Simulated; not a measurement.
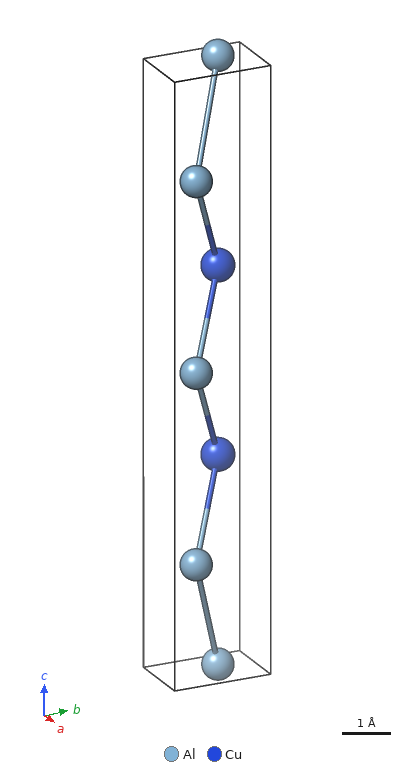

The figure gives a ball-and-stick picture of the atoms, viewed slightly off an axis. The box is the conventional unit cell; atoms on or close to its faces, edges and corners are drawn wherever they repeat. Cell: a = 2.80 Å, b = 2.80 Å, c = 13.05 Å, α = 90.00°, β = 90.00°, γ = 120.00°.

The cell started as a structure type filled with these elements by a generator (whether the compound takes this form wasn't checked). Earlier steps of the study may have refined or changed the cell and positions. A calculation with the program used it as input.

Describe the crystal.

It has the composition Al2Cu. It belongs to space group P-6m2 (No. 187) and has a primitive hexagonal lattice. It has 6 atoms to the cell (4 Al, 2 Cu). Numbers of contacts at bonding distance: Al 12 and Cu 12.

Electronic-structure method: DFT PBE, scalar-relativistic, plane waves, PAW. Parameters: plane waves up to 420 eV, an 18×18×4 mesh of k-points, Gaussian smearing of 0.1 eV, no spin polarisation.

Does it come out as a metal, or with a gap?

No gap: in this calculation bands cross the Fermi level.

State the Bader charges by element.

Al +0.07 to +0.82 e; Cu -0.76 e.

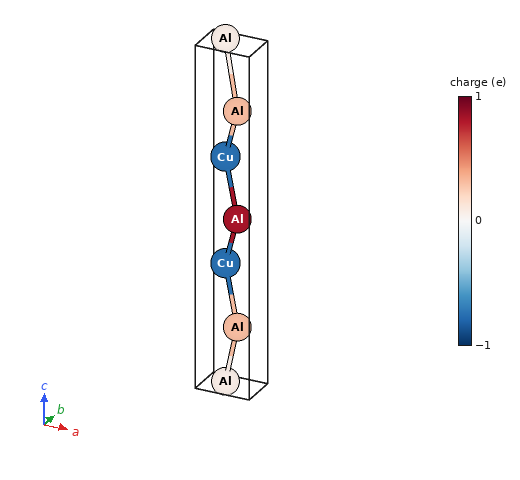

The atoms coloured by those charges. The run's cell of 6 atoms is drawn.

Is this an equilibrium geometry for the method given?

Yes. The largest force is 0.01 eV/Å. The pressure is 0.0 GPa, close to zero.

Time and hardware: the PBE single point behind this (6 atoms in its input) took 90 s of wall time on one thread of Intel Xeon Platinum 8488C (Sapphire Rapids), with a peak memory of 0.69 GiB. Command: `dft run input.yaml --threads 1 --pin off --max-ram 2560MiB --backend cpu --events-out ev --progress --plain --runs-dir out`. The host was shared, so the time is rough. The program was a development build.
